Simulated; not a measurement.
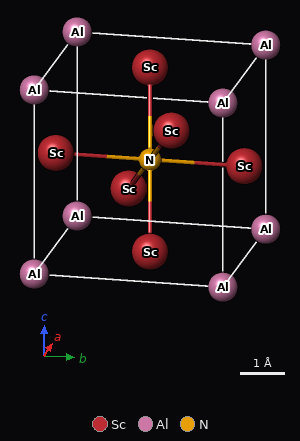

Lattice vibrations of crystalline Sc₃AlN (a generated structure), at the zone centre. A ball-and-stick model of the cell of the calculation, seen from a free direction.

These are results of an electronic-structure code, DFT PBE, scalar-relativistic, plane waves, PAW, not measurements. Settings: plane-wave cutoff 420 eV; k-point mesh 8 × 8 × 8; occupations fermi dirac; smearing width 0.15 eV; no spin polarisation.

The frequencies depend somewhat on the k-mesh and the smearing.

Which optical modes does it have, at what frequencies, and is it stable there?

The calculation's cell holds 5 atoms, so there are 12 optical modes, in 4 levels. The optical modes span T₂u + 3T₁u. No level is unstable.

```csv
level,symmetry,frequency (cm⁻¹),activity
1,T₂u,216,silent
2,T₁u,231,infrared-active
3,T₁u,283,infrared-active
4,T₁u,484,infrared-active
```

The crystal is a metal, so free carriers screen the infrared response.

The modes drawn as arrows (one member of each degenerate set):

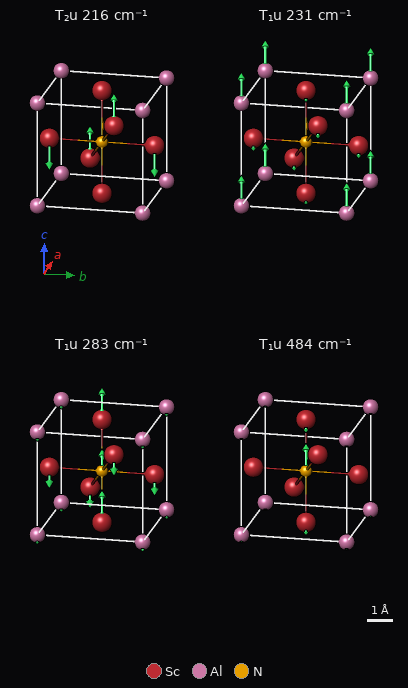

Run time: the PBE phonon run behind this needed 76 s on 2 threads of Arm Neoverse V2, with a peak memory of 1.3 GiB. Command: `dft run input.yaml --threads 2 --pin off --max-ram 7168MiB --backend cpu --events-out ev --progress --plain --runs-dir out`. The host was shared, so the time is rough. The program was a development build.
